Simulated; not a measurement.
## Geometry relaxation of Zr

Zr (P6₃/mmc, 2 atoms in the cell), computed with DFT, LDA, PAW with the program's default frozen-core files, scalar-relativistic, no spin polarisation.

The structure was built on a prototype by a generator; it need not be a known phase. It belongs to a series of runs on one base structure; here: bulk cell relaxed. Figures and captions count atoms from 1; the log counts them from 0 in places.

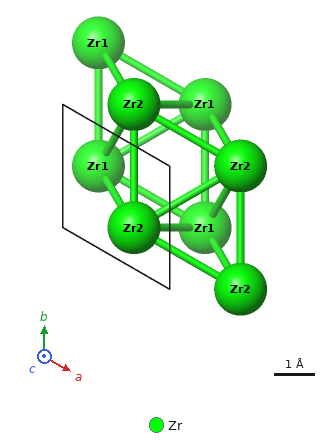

The starting structure (ball-and-stick view of the cell of the calculation, repeated 2 × 2 × 1, along the c axis; atoms are numbered from 1 in the order of the input).

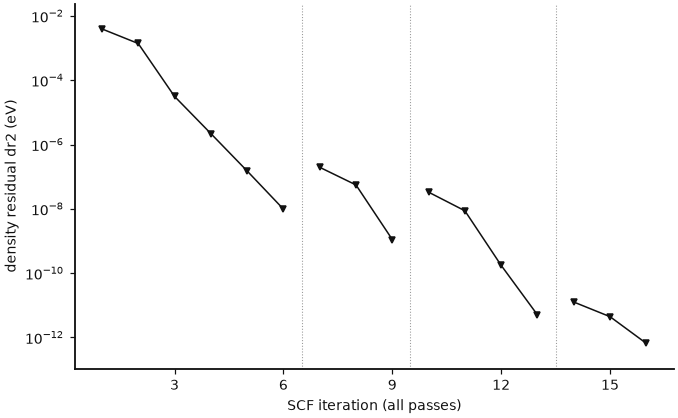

Convergence of the self-consistent field: density residual dr2 against the SCF iteration. The dotted lines part the SCF passes of the relaxation: geometry steps, rejected trials and re-solves on a re-selected basis. The passes take 6, 3, 4 and 3 iterations.

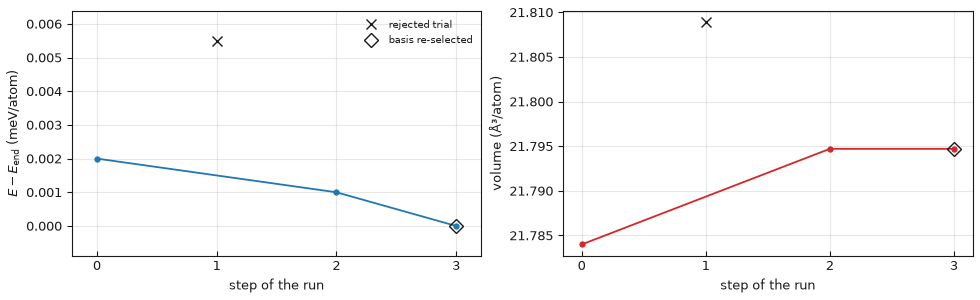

Progress of the relaxation, step by step (the first geometry is step 0 here and step 1 in the log). After 2 geometry steps the energy has fallen by next to nothing (0.0 meV per atom). All forces vanish by symmetry, so only the cell relaxes. Pressure: 0.05 GPa at the start and 0.00 GPa at the end. The line search rejected the trial step at point 1 (counted from 0) and went back. No atom moves by more than 0.005 Å relative to the cell. The space group stays P6_3/mmc (No. 194). A last SCF at the same geometry on a re-selected plane-wave basis shifts the energy by next to nothing (0.0 meV per atom). (Atoms are counted from 1 in the order of the input.)

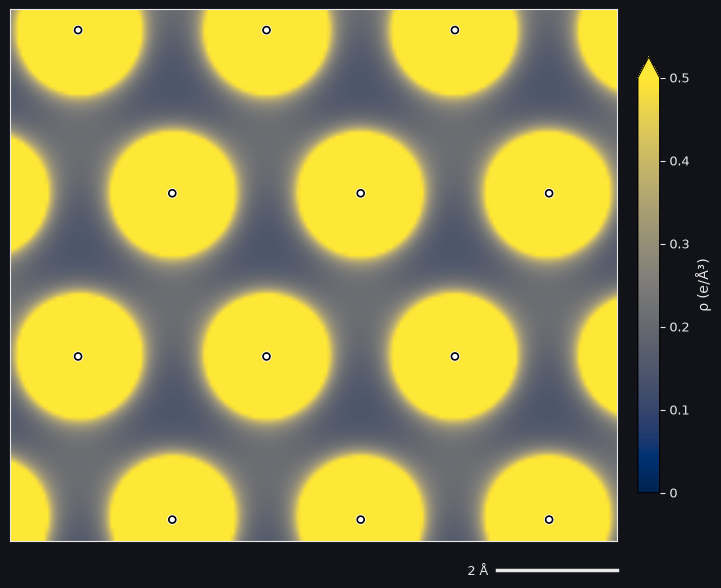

Valence electron density on the (001) plane of the conventional cell. Circles mark the nuclei in the plane (Zr). The section cuts through Zr sites. Zr–Zr (3.14 Å): ρ is about 0.19 e/Å³ halfway. Away from the nuclei the density in this plane falls to 0.15 e/Å³ at its lowest. The plotted fields are those of the smooth pseudo-waves, so they aren't physical inside the PAW spheres.

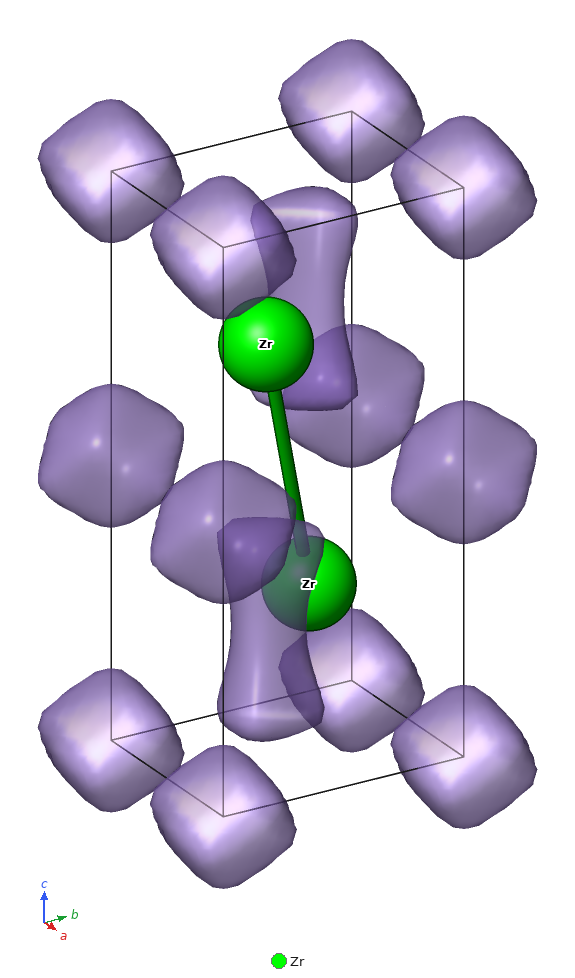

Isosurface of the electron localisation function at 0.5 (purple), seen at an oblique angle. Only the valence region is drawn (cores and ρ < 0.01 e/Å³ removed). Sticks mark near contacts. The outline is the cell set on symmetry axes. Values along some short contacts: Zr–Zr (3.13 Å): the ELF is about 0.20 at the midpoint (no localised pair between them).

The input that produced these results follows, with the program's output.

## Input file
```yaml
crystal:
  lattice:
    - [3.143214307, 0.0, 0.0]
    - [-1.5716071535, 2.7221034394, 0.0]
    - [0.0, 0.0, 5.0920071773]
  atoms:
    - { symbol: Zr, position: [0.3333333333, 0.6666666667, 0.25] }
    - { symbol: Zr, position: [0.6666666667, 0.3333333333, 0.75] }
kpoints:
  mp_grid: { grid: [16, 16, 9] }
scf:
  occupations: { method: fermi_dirac, width: 0.1 }
hamiltonian:
  xc: lda
  pseudopotentials: { kind: paw }
output:
  forces: true
  stress: true
  write_density: true
  write_potential: true
  elf: true
  volumetric_format: npy
relax:
  f_tol: 0.005
  max_steps: 40
  cell: {}
```

Command:
```bash
dft run input.yaml --threads 1 --pin off --max-ram 3584MiB --backend cpu --events-out ev --progress --plain --runs-dir out
```

## The program's output
```
Engine: dft, aarch64-unknown-linux-gnu
Pseudopotentials: kind: paw
Pseudopotential: Zr, paw, valence charge 12, recommended cutoff 420 eV (normal), Zr.paw
Functional definition: SPW92
  exchange = slater_x
  correlation = pw_c
Crystal: 2 atoms, lattice volume = 43.568 Å³
Basis set: ecut = 420 eV, 845 PW (Γ)
Bands: 16, of which v1, the nominal top of the filled ones, is band 12 counted from 1 (11 counted from 0)
Symmetry: 24 space group operations
Space group: P63/mmc (ITA 194), of the structure as read, at distance tolerance 3.5e-5 Å
k-points: 150 of 2304
Non-local potential: Zr, projectors of the file, l = 0: 3, l = 1: 2, l = 2: 2, l = 3: 2
PAW form: soft (Blöchl's): semilocal exchange-correlation on the pseudo side does not see the compensation charge
PAW frozen core: Zr, regenerated for the run's functional, and the local potential with it (the file was generated under x = pbe(κ = 0.804, μ = 0.2195149727645171), c = pbe(β = 0.06672455060314922))
PAW one-centre angular grid: Zr, 590 points (default); XC on 64 Gauss nodes
Initial density: superposition of atomic densities (neutral atoms: chi_scale 0, normalization atom), corrected by the library's trained network
Initial wavefunctions: pseudopotential atomic-orbital guess
Functional: x = slater, c = lda
SCF iter   1: F=—  HF=-8154.962018 eV  |F-HF|=—  |Δ(HF+E_count)|=         —  Δρ=5.59e-3  dr2=3.95e-3  ethr=1.77e-3  ⟨swp⟩=4.9  Hψ=10225  notcnv=0
preconditioner: auto → Kerker (q_TF=auto, 2.470 Å⁻¹)  [metal: Δε(μ)=0.032 eV  Ē_g=3.300 eV  σ=0.100 eV  W_gap=0.08  n_scr=10 (ndim 8)  ℏωp=15.9 eV  f_vac=0.000  D(μ)=2.07/eV (n_scr^D=22)]
SCF iter   2: F=—  HF=-8154.961080 eV  |F-HF|=—  |Δ(HF+E_count)|=   9.38e-4  Δρ=3.19e-3  dr2=1.39e-3  ethr=1.65e-5  ⟨swp⟩=2.1  Hψ=4700  notcnv=0
SCF iter   3: F=—  HF=-8154.961158 eV  |F-HF|=—  |Δ(HF+E_count)|=   7.82e-5  Δρ=4.04e-4  dr2=3.15e-5  ethr=5.79e-6  ⟨swp⟩=2.3  Hψ=4137  notcnv=0
SCF iter   4: F=—  HF=-8154.961149 eV  |F-HF|=—  |Δ(HF+E_count)|=   9.26e-6  Δρ=8.84e-5  dr2=2.20e-6  ethr=1.31e-7  ⟨swp⟩=2.4  Hψ=4286  notcnv=0
SCF iter   5: F=—  HF=-8154.961149 eV  |F-HF|=—  |Δ(HF+E_count)|=   2.55e-7  Δρ=2.05e-5  dr2=1.51e-7  ethr=9.18e-9  ⟨swp⟩=1.0  Hψ=2400  notcnv=0
SCF iter   6: F=-8154.961149 eV  HF=-8154.961149 eV  |F-HF|=7.03e-9  |Δ(HF+E_count)|=   1.91e-8  Δρ=6.34e-6  dr2=9.81e-9  ethr=4.17e-10  ⟨swp⟩=7.0  Hψ=13216  notcnv=0
SCF 1 converged in 6 iterations: F = -8154.961149 eV  dr2 = 9.81e-9
  greatest PAW one-centre occupation: 0.998 electrons in one spin orbital (limit 2), on the Zr atom at site 1 (counted from 0), in its partial waves of l = 0
relax step   1: F+E_penalty+E_count = -8154.96114940 eV  Δ(F+E_penalty+E_count) = +0.000e0 eV  max|allowed force component| = 7.401e-17 eV/Å  Δτ_max = 0.0000 Å  P = +0.052 GPa  Ω = 43.568 Å³  (6 SCF iters, dr2 threshold 1.00e-7 eV, accepted)
Crystal: 2 atoms, lattice volume = 43.618 Å³
Initial density: handed on by an earlier stage of this run
Initial wavefunctions: those handed on with the density
iter 1 solved again at ethr=6.24e-10 eV; its pass at ethr=3.10e-3 eV (dr2=1.50e-7 eV) is discarded
SCF iter   1: F=—  HF=-8154.961142 eV  |F-HF|=—  |Δ(HF+E_count)|=         —  Δρ=2.48e-5  dr2=1.96e-7  ethr=6.24e-10  ⟨swp⟩=3.2  Hψ=16042  notcnv=0
preconditioner: auto → Kerker (q_TF=auto, 2.470 Å⁻¹)  [metal: Δε(μ)=0.001 eV  Ē_g=3.300 eV  σ=0.100 eV  W_gap=0.00  n_scr=10 (ndim 8)  ℏωp=15.9 eV  f_vac=0.000  D(μ)=2.07/eV (n_scr^D=22)]
SCF iter   2: F=—  HF=-8154.961142 eV  |F-HF|=—  |Δ(HF+E_count)|=   1.85e-8  Δρ=1.28e-5  dr2=5.53e-8  ethr=6.24e-10  ⟨swp⟩=2.7  Hψ=4167  notcnv=0
SCF iter   3: F=-8154.961142 eV  HF=-8154.961142 eV  |F-HF|=2.88e-10  |Δ(HF+E_count)|=  2.23e-10  Δρ=1.70e-6  dr2=1.11e-9  ethr=4.57e-11  ⟨swp⟩=5.0  Hψ=14112  notcnv=0
SCF 2 converged in 3 iterations: F = -8154.961142 eV  dr2 = 1.11e-9
relax step   2: F+E_penalty+E_count = -8154.96114175 eV  Δ(F+E_penalty+E_count) = +7.656e-6 eV  max|allowed force component| = 7.401e-17 eV/Å  Δτ_max = 0.0000 Å  P = -0.069 GPa  Ω = 43.618 Å³  energy of the carried Pulay correction = -5.209e-6 eV  (3 SCF iters, dr2 threshold 1.10e-8 eV, rejected (line search))
Crystal: 2 atoms, lattice volume = 43.589 Å³
iter 1 solved again at ethr=1.05e-10 eV; its pass at ethr=3.10e-3 eV (dr2=2.52e-8 eV) is discarded
SCF iter   1: F=—  HF=-8154.961151 eV  |F-HF|=—  |Δ(HF+E_count)|=         —  Δρ=1.04e-5  dr2=3.30e-8  ethr=1.05e-10  ⟨swp⟩=3.6  Hψ=16970  notcnv=0
preconditioner: auto → Kerker (q_TF=auto, 2.470 Å⁻¹)  [metal: Δε(μ)=0.001 eV  Ē_g=3.302 eV  σ=0.100 eV  W_gap=0.00  n_scr=10 (ndim 8)  ℏωp=15.9 eV  f_vac=0.000  D(μ)=2.07/eV (n_scr^D=22)]
SCF iter   2: F=—  HF=-8154.961151 eV  |F-HF|=—  |Δ(HF+E_count)|=  3.04e-10  Δρ=5.29e-6  dr2=8.69e-9  ethr=1.05e-10  ⟨swp⟩=2.9  Hψ=4316  notcnv=0
SCF iter   3: F=—  HF=-8154.961151 eV  |F-HF|=—  |Δ(HF+E_count)|=   1.52e-9  Δρ=6.71e-7  dr2=1.74e-10  ethr=3.62e-11  ⟨swp⟩=2.0  Hψ=4186  notcnv=0
SCF iter   4: F=-8154.961151 eV  HF=-8154.961151 eV  |F-HF|=3.64e-12  |Δ(HF+E_count)|=  2.27e-11  Δρ=9.87e-8  dr2=5.02e-12  ethr=1.00e-12  ⟨swp⟩=5.0  Hψ=10535  notcnv=0
SCF 3 converged in 4 iterations: F = -8154.961151 eV  dr2 = 5.02e-12
relax step   3: F+E_penalty+E_count = -8154.96115091 eV  Δ(F+E_penalty+E_count) = -1.503e-6 eV  max|allowed force component| = 2.001e-16 eV/Å  Δτ_max = 0.0000 Å  P = -0.001 GPa  Ω = 43.589 Å³  energy of the carried Pulay correction = -2.244e-6 eV  (4 SCF iters, accepted)
Initial wavefunctions: pseudopotential atomic-orbital guess (no wavefunctions were taken with the density)
iter 1 solved again at ethr=7.44e-8 eV; its pass at ethr=3.10e-3 eV (dr2=1.79e-5 eV) is discarded
SCF iter   1: F=—  HF=-8154.961153 eV  |F-HF|=—  |Δ(HF+E_count)|=         —  Δρ=4.15e-7  dr2=1.26e-11  ethr=7.44e-8  ⟨swp⟩=3.7  Hψ=17783  notcnv=0
eigensolver tolerance schedule: the retry pair's looser diagonalisation over-reported the residual by 1412854.76 of it (diagonalisation noise at an unbounded share of the residual, at the tolerance the schedule requests for it); recorded, not acted on — ethr = c·dr2/N_el stays at c = 1.0e-1
SCF iter   2: F=—  HF=-8154.961153 eV  |F-HF|=—  |Δ(HF+E_count)|=   5.12e-7  Δρ=1.76e-7  dr2=4.41e-12  ethr=1.00e-12  ⟨swp⟩=7.9  Hψ=13981  notcnv=0
SCF iter   3: F=-8154.961153 eV  HF=-8154.961153 eV  |F-HF|=0.00e0  |Δ(HF+E_count)|=    0.00e0  Δρ=5.44e-8  dr2=6.51e-13  ethr=1.00e-12  ⟨swp⟩=3.0  Hψ=9034  notcnv=0
SCF 4 converged in 3 iterations: F = -8154.961153 eV  dr2 = 6.51e-13
relax step   4: F+E_penalty+E_count = -8154.96115295 eV  Δ(F+E_penalty+E_count) = -2.046e-6 eV  max|allowed force component| = 1.850e-16 eV/Å  Δτ_max = 0.0000 Å  P = -0.000 GPa  Ω = 43.589 Å³  stress off target by 2.29e-3 GPa  SCF on the basis re-selected at this cell (its energy is not comparable with the rows above)  (3 SCF iters)
basis re-selected at this cell: Δ(F+E_penalty+E_count) = -2.046e-6 eV, ΔP = +0.000 GPa vs the last step (what re-selecting the basis moved, of the pressure what is left beyond the Pulay correction that the steps carried, after the strain that the cell walked since its last selection, with what the two solves' SCF thresholds leave and, on support functions, any second-order correction that the steps lacked; it is no measure of the basis error at this ecutwfc). This SCF's stress stands 2.29e-3 GPa from its target on what of the cell is left free (relax.cell.stress_tol is 5.00e-2 GPa) and its largest allowed force component is 1.85e-16 eV/Å (relax.f_tol is 5.00e-3 eV/Å): within both
SCF converged after 3 iterations
Free energy (F): -8154.961153 eV
Harris-Foulkes:  -8154.961153 eV  (|F-HF|=0.00e0)
Internal energy: -8154.891131 eV  (E = F + TS)
E sigma→0 (E₀):  -8154.926142 eV
Entropy (-TS):   -0.070022 eV (-35.011 meV/atom)
Fermi energy:    14.793781 eV
--- Per-component energies (eV) ---
  E_band       = -170.689618
  E_kinetic    = 669.622115
  E_local      = -1201.541338  (includes V_loc(G=0)·N_el)
  E_nonlocal   = 170.286461
  E_hartree    = 370.563461
  E_xc         = -321.607223
  E_vxc        = -382.092112  (∫ρ·V_xc dr)
  E_paw        = -5699.006358  (= ΣΔE_a)
  E_vpaw       = -168.091711  (= ΣTr[D̂ρ^β])
  E_aug_tail   = 0.000047  (compensation charges beyond the density's cutoff)
  E_ewald      = -2143.949097
  E_core_change = 0.740802  (= ΣΔE_core)
  E_smearing   = -0.070022  (= −TS)
  E_closure    = 0.000000  (closes the sum)
  Σ components = -8154.961153   (vs F -8154.961153, Δ=0.00e0)
--- Forces (eV/Å), atoms counted from 1 ---
  atom   1  Zr    -0.00000000    -0.00000000     0.00000000
  atom   2  Zr    -0.00000000     0.00000000    -0.00000000
  max |Σ_I F_I| component: 1.85e-17 eV/Å
--- Stress (GPa, compression-positive) ---
       -0.001878       0.000000       0.000000
        0.000000      -0.001878       0.000000
        0.000000       0.000000       0.002292
  P = ⅓ Tr σ = -0.0005 GPa (-0.005 kbar)
--- Band table (eV; the first three rows and the last of 150) ---
  k-point 0: bands = ["-33.7416", "-33.5485", "-12.4238", "-11.3492", "-11.3492", "-11.2082", "-11.1894", "-11.1894", "9.0782", "11.6077", "15.6908", "15.7017", "15.7017", "16.2066", "16.4159", "16.4159"]
  k-point 1: bands = ["-33.7359", "-33.5544", "-12.3898", "-11.3445", "-11.3445", "-11.2480", "-11.1943", "-11.1943", "9.1878", "11.6090", "15.6099", "15.6504", "15.6504", "15.9931", "16.3380", "16.3380"]
  k-point 2: bands = ["-33.7195", "-33.5715", "-12.2910", "-11.3611", "-11.3308", "-11.3308", "-11.2083", "-11.2083", "9.5037", "11.5822", "15.3920", "15.4984", "15.5630", "15.5630", "16.1438", "16.1438"]
  k-point 149: bands = ["-33.5117", "-33.5091", "-12.1591", "-12.1541", "-11.9101", "-11.8481", "-11.4204", "-11.4080", "13.0604", "13.1226", "13.6286", "13.6911", "14.8527", "14.9237", "16.7427", "17.1116"]
--- Relaxed structure (3 steps of the walk, 2 accepted, 1 SCFs on fresh bases) ---
  F+E_penalty+E_count = -8154.96115295 eV   max|allowed force component| = 1.850e-16 eV/Å   (the final SCF, on the basis selected at the relaxed cell)
  cell:  # Å, volume = 43.5894 Å³
    - [3.1435815868338493, 0.0, -2.1764063070602182e-20]
    - [-1.5717907934169246, 2.7224215130671108, 1.0882031535300992e-20]
    - [-3.5257782174103096e-20, -1.858014186782581e-34, 5.09331762718445]
  atoms:
    - { symbol: Zr, position: [0.33333333333333326, 0.6666666666666665, 0.24999999999999997] }
    - { symbol: Zr, position: [0.6666666666666665, 0.33333333333333326, 0.7499999999999999] }
```

## File v_z.tsv
```
# z_ang	v_es[eV]	v_tot[eV]
# format = dft-planar-average/11
# xc	lda
# density_cutoff_ev	1680
# datasets	Zr=:simpson_from_first_knot:soft:shift=-1684182
# lattice	3.143581587	0.000000000	-0.000000000
# lattice	-1.571790793	2.722421513	0.000000000
# lattice	-0.000000000	-0.000000000	5.093317627
# sites	2
# site	40	-0.000000000	1.814947675	1.273329407
# site	40	1.571790793	0.907473838	3.819988220
0.000000	1.440360e1	4.971698e0
0.141481	1.406440e1	4.532703e0
0.282962	1.301678e1	3.172978e0
0.424443	1.115405e1	7.730861e-1
0.565924	8.354852e0	-2.754387e0
0.707405	4.900186e0	-7.039178e0
0.848886	1.415972e0	-1.132737e1
0.990367	-1.501982e0	-1.488845e1
1.131848	-3.425627e0	-1.720581e1
1.273329	-4.098837e0	-1.800691e1
1.414810	-3.425627e0	-1.720581e1
1.556291	-1.501982e0	-1.488845e1
1.697773	1.415972e0	-1.132737e1
1.839254	4.900186e0	-7.039178e0
1.980735	8.354852e0	-2.754387e0
2.122216	1.115405e1	7.730861e-1
2.263697	1.301678e1	3.172978e0
2.405178	1.406440e1	4.532703e0
2.546659	1.440360e1	4.971698e0
2.688140	1.406440e1	4.532703e0
2.829621	1.301678e1	3.172978e0
2.971102	1.115405e1	7.730861e-1
3.112583	8.354852e0	-2.754387e0
3.254064	4.900186e0	-7.039178e0
3.395545	1.415972e0	-1.132737e1
3.537026	-1.501982e0	-1.488845e1
3.678507	-3.425627e0	-1.720581e1
3.819988	-4.098837e0	-1.800691e1
3.961469	-3.425627e0	-1.720581e1
4.102950	-1.501982e0	-1.488845e1
4.244431	1.415972e0	-1.132737e1
4.385912	4.900186e0	-7.039178e0
4.527393	8.354852e0	-2.754387e0
4.668874	1.115405e1	7.730861e-1
4.810356	1.301678e1	3.172978e0
4.951837	1.406440e1	4.532703e0
```

## Trajectory as extended XYZ (Å, eV, eV/Å), 4 frames, from step=1 to step=4
```
2
Lattice="3.1432 0.0000 0.0000 -1.5716 2.7221 0.0000 0.0000 0.0000 5.0920" Properties=species:S:1:pos:R:3:forces:R:3 step=1 energy=-8154.96115 pressure_GPa=0.05
Zr    0.0000    1.8147    1.2730    0.0000   0.0000   0.0000
Zr    1.5716    0.9074    3.8190    0.0000   0.0000   0.0000
2
Lattice="3.1442 0.0000 0.0000 -1.5721 2.7229 0.0000 0.0000 0.0000 5.0947" Properties=species:S:1:pos:R:3:forces:R:3 step=2 energy=-8154.96114 pressure_GPa=-0.07 accepted=F
Zr    0.0000    1.8153    1.2737    0.0000   0.0000   0.0000
Zr    1.5721    0.9076    3.8210    0.0000   0.0000   0.0000
2
Lattice="3.1436 0.0000 0.0000 -1.5718 2.7224 0.0000 0.0000 0.0000 5.0933" Properties=species:S:1:pos:R:3:forces:R:3 step=3 energy=-8154.96115 pressure_GPa=-0.00
Zr    0.0000    1.8149    1.2733    0.0000   0.0000   0.0000
Zr    1.5718    0.9075    3.8200    0.0000   0.0000   0.0000
2
Lattice="3.1436 0.0000 0.0000 -1.5718 2.7224 0.0000 0.0000 0.0000 5.0933" Properties=species:S:1:pos:R:3:forces:R:3 step=4 energy=-8154.96115 pressure_GPa=-0.00
Zr    0.0000    1.8149    1.2733    0.0000   0.0000   0.0000
Zr    1.5718    0.9075    3.8200    0.0000   0.0000   0.0000
```

## Results in brief

| quantity | value |
| --- | --- |
| outcome | converged |
| space group (tolerance 0.01 Å) | P6₃/mmc (194) |
| electrons treated | 24 |
| free energy | −8154.9612 eV |
| Fermi energy | 14.794 eV |
| pressure | 0.00 GPa |
| final volume | 43.59 Å³ |
| largest force (length of the vector) at the end | under 0.001 eV/Å |
| final cell | a = 3.144 Å, b = 3.144 Å, c = 5.093 Å, α = 90.00°, β = 90.00°, γ = 120.00° |
| hardware | 1 thread of Arm Neoverse V2, 24 GiB of memory available, shared host |
| wall time | 17 s |
| peak memory | 0.38 GiB |
